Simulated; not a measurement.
# How much does Re in Ru(0001), 2x2 scatter?, part 2 of 3

How strong a scatterer is Re in Ru(0001), 2x2, and does relaxation matter?

unnamed code; plane-wave DFT, PBE, PAW files; ballistic transport by layer matching (Landauer), zero bias; PAW set soft_1 (the session's first sound run).

So far, resistivity per at.% scaled from this dense plane, with the factor 3/4 for isotropic scattering (µΩ cm): step 3 (resistance at ideal sites) 1.02.

## Step 4: Relaxing the neighbours

The neighbours of the defect are let go while the lead's layers stay on their sites, since a lead must repeat to 0.01 Å.

This step: plane-wave DFT, PBE, PAW files; relaxation with the lead's layers held; PAW set soft_1.

Contents of input.yaml:

```yaml
crystal:
  lattice:
    - [5.4116, 0.0, 0.0]
    - [-2.7058, 4.6865830751, 0.0]
    - [0.0, 0.0, 34.2552]
  atoms:
    - { symbol: Ru, position: [0.1666666667, 0.3333333333, 0.03125] }
    - { symbol: Ru, position: [0.1666666667, 0.8333333333, 0.03125] }
    - { symbol: Ru, position: [0.6666666667, 0.3333333333, 0.03125] }
    - { symbol: Ru, position: [0.6666666667, 0.8333333333, 0.03125] }
    - { symbol: Ru, position: [0.3333333333, 0.1666666667, 0.09375] }
    - { symbol: Ru, position: [0.3333333333, 0.6666666667, 0.09375] }
    - { symbol: Ru, position: [0.8333333333, 0.1666666667, 0.09375] }
    - { symbol: Ru, position: [0.8333333333, 0.6666666667, 0.09375] }
    - { symbol: Ru, position: [0.1666666667, 0.3333333333, 0.15625] }
    - { symbol: Ru, position: [0.1666666667, 0.8333333333, 0.15625] }
    - { symbol: Ru, position: [0.6666666667, 0.3333333333, 0.15625] }
    - { symbol: Ru, position: [0.6666666667, 0.8333333333, 0.15625] }
    - { symbol: Ru, position: [0.3333333333, 0.1666666667, 0.21875] }
    - { symbol: Ru, position: [0.3333333333, 0.6666666667, 0.21875] }
    - { symbol: Ru, position: [0.8333333333, 0.1666666667, 0.21875] }
    - { symbol: Ru, position: [0.8333333333, 0.6666666667, 0.21875] }
    - { symbol: Ru, position: [0.1666666667, 0.3333333333, 0.28125] }
    - { symbol: Ru, position: [0.1666666667, 0.8333333333, 0.28125] }
    - { symbol: Ru, position: [0.6666666667, 0.3333333333, 0.28125] }
    - { symbol: Ru, position: [0.6666666667, 0.8333333333, 0.28125] }
    - { symbol: Ru, position: [0.3333333333, 0.1666666667, 0.34375] }
    - { symbol: Ru, position: [0.3333333333, 0.6666666667, 0.34375] }
    - { symbol: Ru, position: [0.8333333333, 0.1666666667, 0.34375] }
    - { symbol: Ru, position: [0.8333333333, 0.6666666667, 0.34375] }
    - { symbol: Ru, position: [0.1666666667, 0.3333333333, 0.40625] }
    - { symbol: Ru, position: [0.1666666667, 0.8333333333, 0.40625] }
    - { symbol: Ru, position: [0.6666666667, 0.3333333333, 0.40625] }
    - { symbol: Ru, position: [0.6666666667, 0.8333333333, 0.40625] }
    - { symbol: Ru, position: [0.3333333333, 0.1666666667, 0.46875] }
    - { symbol: Ru, position: [0.3333333333, 0.6666666667, 0.46875] }
    - { symbol: Ru, position: [0.8333333333, 0.1666666667, 0.46875] }
    - { symbol: Ru, position: [0.8333333333, 0.6666666667, 0.46875] }
    - { symbol: Re, position: [0.1666666667, 0.3333333333, 0.53125] }
    - { symbol: Ru, position: [0.1666666667, 0.8333333333, 0.53125] }
    - { symbol: Ru, position: [0.6666666667, 0.3333333333, 0.53125] }
    - { symbol: Ru, position: [0.6666666667, 0.8333333333, 0.53125] }
    - { symbol: Ru, position: [0.3333333333, 0.1666666667, 0.59375] }
    - { symbol: Ru, position: [0.3333333333, 0.6666666667, 0.59375] }
    - { symbol: Ru, position: [0.8333333333, 0.1666666667, 0.59375] }
    - { symbol: Ru, position: [0.8333333333, 0.6666666667, 0.59375] }
    - { symbol: Ru, position: [0.1666666667, 0.3333333333, 0.65625] }
    - { symbol: Ru, position: [0.1666666667, 0.8333333333, 0.65625] }
    - { symbol: Ru, position: [0.6666666667, 0.3333333333, 0.65625] }
    - { symbol: Ru, position: [0.6666666667, 0.8333333333, 0.65625] }
    - { symbol: Ru, position: [0.3333333333, 0.1666666667, 0.71875] }
    - { symbol: Ru, position: [0.3333333333, 0.6666666667, 0.71875] }
    - { symbol: Ru, position: [0.8333333333, 0.1666666667, 0.71875] }
    - { symbol: Ru, position: [0.8333333333, 0.6666666667, 0.71875] }
    - { symbol: Ru, position: [0.1666666667, 0.3333333333, 0.78125] }
    - { symbol: Ru, position: [0.1666666667, 0.8333333333, 0.78125] }
    - { symbol: Ru, position: [0.6666666667, 0.3333333333, 0.78125] }
    - { symbol: Ru, position: [0.6666666667, 0.8333333333, 0.78125] }
    - { symbol: Ru, position: [0.3333333333, 0.1666666667, 0.84375] }
    - { symbol: Ru, position: [0.3333333333, 0.6666666667, 0.84375] }
    - { symbol: Ru, position: [0.8333333333, 0.1666666667, 0.84375] }
    - { symbol: Ru, position: [0.8333333333, 0.6666666667, 0.84375] }
    - { symbol: Ru, position: [0.1666666667, 0.3333333333, 0.90625] }
    - { symbol: Ru, position: [0.1666666667, 0.8333333333, 0.90625] }
    - { symbol: Ru, position: [0.6666666667, 0.3333333333, 0.90625] }
    - { symbol: Ru, position: [0.6666666667, 0.8333333333, 0.90625] }
    - { symbol: Ru, position: [0.3333333333, 0.1666666667, 0.96875] }
    - { symbol: Ru, position: [0.3333333333, 0.6666666667, 0.96875] }
    - { symbol: Ru, position: [0.8333333333, 0.1666666667, 0.96875] }
    - { symbol: Ru, position: [0.8333333333, 0.6666666667, 0.96875] }
kpoints:
  mp_grid: { grid: [5, 5, 1] }
hamiltonian:
  xc: pbe
  pseudopotentials: { kind: paw, paw: { folder: soft_1 } }
scf:
  occupations: { method: fermi_dirac, width: 0.1 }
relax:
  f_tol: 0.03
  max_steps: 40
  constraints:
    - { sites: [0, 1, 2, 3, 4, 5, 6, 7, 8, 9, 10, 11, 12, 13, 14, 15, 16, 17, 18, 19, 44, 45, 46, 47, 48, 49, 50, 51, 52, 53, 54, 55, 56, 57, 58, 59, 60, 61, 62, 63] }
```

Launch:

```
> dft run input.yaml --threads 4 --pin off --max-ram 15360MiB --backend cpu --events-out ev --progress --plain --runs-dir out
```

Numbers of over 12 decimals in the logs are rounded to 6 here.

Output:

```text
Warning: crystal.symmetry: narrowed to the stabiliser of the relax constraints — unitary ops 12 → 6; lowered at sites 20, 21, 22, 23, 44, 45, 46, 47 (the operations that carried what is held of a site onto what its image site leaves free; the constrained walk keeps no symmetry that its constraints do not admit)
[...]
Crystal: 64 atoms, lattice volume = 868.777 Å³
Basis set: ecut = 420 eV, 16909 PW (Γ), exchange–correlation on 80×80×480 points (8 copies of the dense FFT grid, shifted against one another)
Bands: 614, of which v1, the nominal top of the filled ones, is band 512 counted from 1 (511 counted from 0)
Symmetry: 6 space group operations
k-points: 5 of 25 (time reversal used)
[...]
SCF iter   1: F=—  HF=-381275.414125 eV  |F-HF|=—  |Δ(HF+E_count)|=         —  Δρ=1.30e-1  dr2=5.78e2  ethr=3.10e-3  ⟨swp⟩=5.0  Hψ=9976  notcnv=0
[...]
SCF iter   9: F=-381230.091167 eV  HF=-381230.091168 eV  |F-HF|=1.36e-6  |Δ(HF+E_count)|=   1.53e-7  Δρ=4.07e-6  dr2=1.41e-6  ethr=2.20e-9  ⟨swp⟩=2.0  Hψ=5636  notcnv=0
SCF 1 converged in 9 iterations: F = -381230.091167 eV  dr2 = 1.41e-6
[...]
relax step   1: F+E_penalty+E_count = -381230.09116653 eV  Δ(F+E_penalty+E_count) = +0.000e0 eV  max|allowed force component| = 1.698e-1 eV/Å  Δτ_max = 0.0000 Å  (9 SCF iters, dr2 threshold 2.25e-5 eV, accepted)
[...]
iter 1 solved again at ethr=1.03e-5 eV; its pass at ethr=3.10e-3 eV (dr2=1.06e-1 eV) is discarded
[...]
SCF iter   6: F=-381230.098989 eV  HF=-381230.098989 eV  |F-HF|=7.16e-8  |Δ(HF+E_count)|=   2.36e-7  Δρ=2.44e-6  dr2=9.83e-8  ethr=1.76e-10  ⟨swp⟩=2.0  Hψ=8396  notcnv=0
SCF 2 converged in 6 iterations: F = -381230.098989 eV  dr2 = 9.83e-8
relax step   2: F+E_penalty+E_count = -381230.09898900 eV  Δ(F+E_penalty+E_count) = -7.822e-3 eV  max|allowed force component| = 4.719e-2 eV/Å  Δτ_max = 0.0208 Å  (6 SCF iters, dr2 threshold 1.80e-6 eV, accepted)
SCF iter   1: F=—  HF=-381230.099571 eV  |F-HF|=—  |Δ(HF+E_count)|=         —  Δρ=5.53e-4  dr2=2.20e-2  ethr=1.39e-5  ⟨swp⟩=2.0  Hψ=5318  notcnv=0  defer=44
[...]
SCF iter   6: F=-381230.100627 eV  HF=-381230.100627 eV  |F-HF|=8.85e-8  |Δ(HF+E_count)|=   8.82e-8  Δρ=1.15e-6  dr2=9.28e-8  ethr=9.78e-12  ⟨swp⟩=3.0  Hψ=9760  notcnv=0
SCF 3 converged in 6 iterations: F = -381230.100627 eV  dr2 = 9.28e-8
relax step   3: F+E_penalty+E_count = -381230.10062667 eV  Δ(F+E_penalty+E_count) = -1.638e-3 eV  max|allowed force component| = 6.222e-3 eV/Å  Δτ_max = 0.0074 Å  (6 SCF iters, accepted)
SCF converged after 6 iterations
Free energy (F): -381230.100627 eV
[...]
Internal energy: -381228.057441 eV  (E = F + TS)
E sigma→0 (E₀):  -381229.079034 eV
Entropy (-TS):   -2.043185 eV (-31.925 meV/atom)
Fermi energy:    23.417506 eV
[...]
--- Forces (eV/Å), atoms counted from 1 ---
  atom   1  Ru     0.00000000     0.00000000     0.00041982
  atom   2  Ru    -0.00245935    -0.00141990     0.00056160
  atom   3  Ru     0.00000000     0.00283981     0.00056160
  atom   4  Ru     0.00245935    -0.00141990     0.00056160
  atom   5  Ru    -0.00189363     0.00109329     0.00518696
  atom   6  Ru     0.00000000    -0.00218657     0.00518696
  atom   7  Ru     0.00189363     0.00109329     0.00518696
  atom   8  Ru     0.00000000    -0.00000000     0.00214030
  atom   9  Ru    -0.00000000     0.00000000    -0.00718824
  atom  10  Ru    -0.00313017    -0.00180720    -0.00787426
  atom  11  Ru     0.00000000     0.00361441    -0.00787426
  atom  12  Ru     0.00313017    -0.00180720    -0.00787426
  atom  13  Ru    -0.00154515     0.00089210    -0.00652115
  atom  14  Ru     0.00000000    -0.00178419    -0.00652115
  atom  15  Ru     0.00154515     0.00089210    -0.00652115
  atom  16  Ru     0.00000000    -0.00000000    -0.01700329
  atom  17  Ru    -0.00000000     0.00000000    -0.01993884
  atom  18  Ru    -0.00935819    -0.00540295    -0.03246932
  atom  19  Ru    -0.00000000     0.01080591    -0.03246932
  atom  20  Ru     0.00935819    -0.00540295    -0.03246932
  atom  21  Ru    -0.00133880     0.00077296     0.00132059
  atom  22  Ru     0.00000000    -0.00154592     0.00132059
  atom  23  Ru     0.00133880     0.00077296     0.00132059
  atom  24  Ru     0.00000000    -0.00000000    -0.00014899
  atom  25  Ru     0.00000000     0.00000000     0.00023231
  atom  26  Ru    -0.00444250    -0.00256488     0.00135884
  atom  27  Ru     0.00000000     0.00512975     0.00135884
  atom  28  Ru     0.00444250    -0.00256488     0.00135884
  atom  29  Ru     0.00320499    -0.00185040    -0.00032409
  atom  30  Ru     0.00000000     0.00370080    -0.00032409
  atom  31  Ru    -0.00320499    -0.00185040    -0.00032409
  atom  32  Ru     0.00000000    -0.00000000     0.00451698
  atom  33  Re     0.00000000     0.00000000    -0.00015403
  atom  34  Ru    -0.00308314    -0.00178005     0.00039411
  atom  35  Ru    -0.00000000     0.00356010     0.00039411
  atom  36  Ru     0.00308314    -0.00178005     0.00039411
  atom  37  Ru     0.00323937    -0.00187025    -0.00069807
  atom  38  Ru    -0.00000000     0.00374051    -0.00069807
  atom  39  Ru    -0.00323937    -0.00187025    -0.00069807
  atom  40  Ru     0.00000000    -0.00000000    -0.00622198
[...]
atom  53  Ru    -0.00102026     0.00058905    -0.00044581
  atom  54  Ru     0.00000000    -0.00117809    -0.00044581
  atom  55  Ru     0.00102026     0.00058905    -0.00044581
  atom  56  Ru    -0.00000000    -0.00000000     0.00831848
  atom  57  Ru     0.00000000     0.00000000     0.00408888
  atom  58  Ru    -0.00324516    -0.00187359     0.00633290
  atom  59  Ru     0.00000000     0.00374719     0.00633290
  atom  60  Ru     0.00324516    -0.00187359     0.00633290
  atom  61  Ru    -0.00170115     0.00098216    -0.00461333
  atom  62  Ru    -0.00000000    -0.00196432    -0.00461333
  atom  63  Ru     0.00170115     0.00098216    -0.00461333
  atom  64  Ru     0.00000000    -0.00000000    -0.00263996
  max |Σ_I F_I| component: 1.65e-5 eV/Å
--- Relaxed structure (3 steps of the walk, 3 accepted, 0 SCFs on fresh bases) ---
  F+E_penalty+E_count = -381230.10062667 eV   max|allowed force component| = 6.222e-3 eV/Å
  atoms:
    - { symbol: Ru, position: [0.166667, 0.333333, 0.03125] }
    - { symbol: Ru, position: [0.166667, 0.833333, 0.03125] }
    - { symbol: Ru, position: [0.666667, 0.333333, 0.03125] }
    - { symbol: Ru, position: [0.666667, 0.833333, 0.03125] }
    - { symbol: Ru, position: [0.333333, 0.166667, 0.093750] }
    - { symbol: Ru, position: [0.333333, 0.666667, 0.093750] }
    - { symbol: Ru, position: [0.833333, 0.166667, 0.093750] }
    - { symbol: Ru, position: [0.833333, 0.666667, 0.093750] }
    - { symbol: Ru, position: [0.166667, 0.333333, 0.15625] }
    - { symbol: Ru, position: [0.166667, 0.833333, 0.15625] }
    - { symbol: Ru, position: [0.666667, 0.333333, 0.15625] }
    - { symbol: Ru, position: [0.666667, 0.833333, 0.15625] }
    - { symbol: Ru, position: [0.333333, 0.166667, 0.218750] }
    - { symbol: Ru, position: [0.333333, 0.666667, 0.218750] }
    - { symbol: Ru, position: [0.833333, 0.166667, 0.218750] }
    - { symbol: Ru, position: [0.833333, 0.666667, 0.218750] }
    - { symbol: Ru, position: [0.166667, 0.333333, 0.28125] }
    - { symbol: Ru, position: [0.166667, 0.833333, 0.28125] }
    - { symbol: Ru, position: [0.666667, 0.333333, 0.28125] }
    - { symbol: Ru, position: [0.666667, 0.833333, 0.28125] }
    - { symbol: Ru, position: [0.333200, 0.166800, 0.343622] }
    - { symbol: Ru, position: [0.333200, 0.666400, 0.343622] }
    - { symbol: Ru, position: [0.833600, 0.166800, 0.343622] }
    - { symbol: Ru, position: [0.833333, 0.666667, 0.343555] }
    - { symbol: Ru, position: [0.166667, 0.333333, 0.406261] }
    - { symbol: Ru, position: [0.165732, 0.832866, 0.405878] }
    - { symbol: Ru, position: [0.667134, 0.334268, 0.405878] }
    - { symbol: Ru, position: [0.667134, 0.832866, 0.405878] }
    - { symbol: Ru, position: [0.333858, 0.166142, 0.468640] }
    - { symbol: Ru, position: [0.333858, 0.667717, 0.468640] }
    - { symbol: Ru, position: [0.832283, 0.166142, 0.468640] }
    - { symbol: Ru, position: [0.833333, 0.666667, 0.468336] }
    - { symbol: Re, position: [0.166667, 0.333333, 0.531191] }
    - { symbol: Ru, position: [0.164224, 0.832112, 0.531193] }
    - { symbol: Ru, position: [0.667888, 0.335776, 0.531193] }
    - { symbol: Ru, position: [0.667888, 0.832112, 0.531193] }
    - { symbol: Ru, position: [0.333850, 0.166150, 0.593751] }
    - { symbol: Ru, position: [0.333850, 0.667700, 0.593751] }
    - { symbol: Ru, position: [0.832300, 0.166150, 0.593751] }
    - { symbol: Ru, position: [0.833333, 0.666667, 0.594053] }
    - { symbol: Ru, position: [0.166667, 0.333333, 0.656150] }
[...]
- { symbol: Ru, position: [0.333333, 0.166667, 0.84375] }
    - { symbol: Ru, position: [0.333333, 0.666667, 0.84375] }
    - { symbol: Ru, position: [0.833333, 0.166667, 0.84375] }
    - { symbol: Ru, position: [0.833333, 0.666667, 0.84375] }
    - { symbol: Ru, position: [0.166667, 0.333333, 0.906250] }
    - { symbol: Ru, position: [0.166667, 0.833333, 0.906250] }
    - { symbol: Ru, position: [0.666667, 0.333333, 0.906250] }
    - { symbol: Ru, position: [0.666667, 0.833333, 0.906250] }
    - { symbol: Ru, position: [0.333333, 0.166667, 0.96875] }
    - { symbol: Ru, position: [0.333333, 0.666667, 0.96875] }
    - { symbol: Ru, position: [0.833333, 0.166667, 0.96875] }
    - { symbol: Ru, position: [0.833333, 0.666667, 0.96875] }
```

Wall time 5.1 min (4 threads of Intel Xeon Platinum 8259CL at 2.50GHz (Skylake/Cascade Lake), shared host); peak memory 8.3 GiB.

Step by step:

| step | energy less that of the first step (eV) | largest force component (eV/Å) |
| --- | --- | --- |
| 1 | 0.0000 | 0.1698 |
| 2 | -0.0078 | 0.0472 |
| 3 | -0.0095 | 0.0062 |

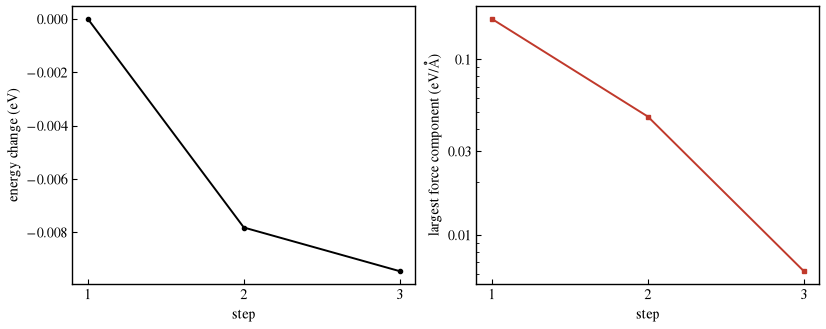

Energy and largest force along the relaxation.

The atoms that moved most (Å):

```
atom      dx      dy      dz  length
Ru32   0.000   0.000  -0.014   0.014
Ru26  -0.004  -0.002  -0.013   0.013
Ru28   0.004  -0.002  -0.013   0.013
Ru27   0.000   0.004  -0.013   0.013
Ru35   0.000   0.011  -0.002   0.012
Ru34  -0.010  -0.006  -0.002   0.012
Ru36   0.010  -0.006  -0.002   0.012
Ru40   0.000   0.000   0.010   0.010
```

This step gave:

```yaml
free_energy: -381230.1006 eV
energy_at_zero_smearing: -381229.0790 eV
```

The largest force component on a free atom ends at 0.0062 eV/Å, under the tolerance of 0.03, after 3 steps.

(Continued in part 3 of 3.)

[Logs are printed without paths, hosts, clocks, repeated set-up lines and the standing remarks that a program may print on its own settings, such as how far it seeks lower states.]

[Hosts, paths, dates, database ids (printed as entryN), source tags and the programs' standing remarks are cut or masked in the printed files.]
